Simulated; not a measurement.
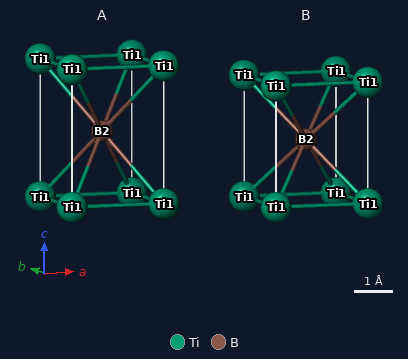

Two geometries of solid TiB (a generated structure, set up in P4/mmm) (coarse preliminary run), drawn at one scale. One is the start of a relaxation, the other its converged end. A ball-and-stick model of the cell of the calculation, seen slightly off an axis.

Method: DFT PBE, scalar-relativistic, plane waves, PAW. Settings: plane-wave cutoff 420 eV; k-point mesh 6 × 6 × 6; occupations gaussian; smearing width 0.1 eV; no spin polarisation; cell and atoms relaxed; force threshold 0.04 eV/Å; at most 70 steps.

> Which one is relaxed?

Structure B is the relaxed one. The energy falls by 166 meV per atom in 4 accepted moves (5 points after the start). All forces vanish by symmetry, so only the cell relaxes. Pressure: −17.45 GPa at the start and −0.07 GPa at the end. The SCF was repeated once at an unchanged geometry on a basis and grid sized afresh for the cell, which shifted the energy by 0.5 meV per atom at most. The atoms keep their places relative to the cell (all moves are under 0.005 Å). The drawn cell changes as follows: a = b 2.561 → 2.568 Å (+0.3 %), c 3.664 → 3.227 Å (−11.9 %); the volume changes by −11.4 %. Among the contacts that change: Ti1–B2 2.576 → 2.429 Å, Ti1–Ti1 2.561 → 2.568 Å. The space group stays P4/mmm (No. 123). The run took 3.4 s on 1 thread of Intel(R) Xeon(R) Platinum 8559C (Emerald Rapids), on a shared host, peak memory 0.36 GiB.

Limits of the set-up: the k-point mesh is coarse for a cell with partly filled bands.
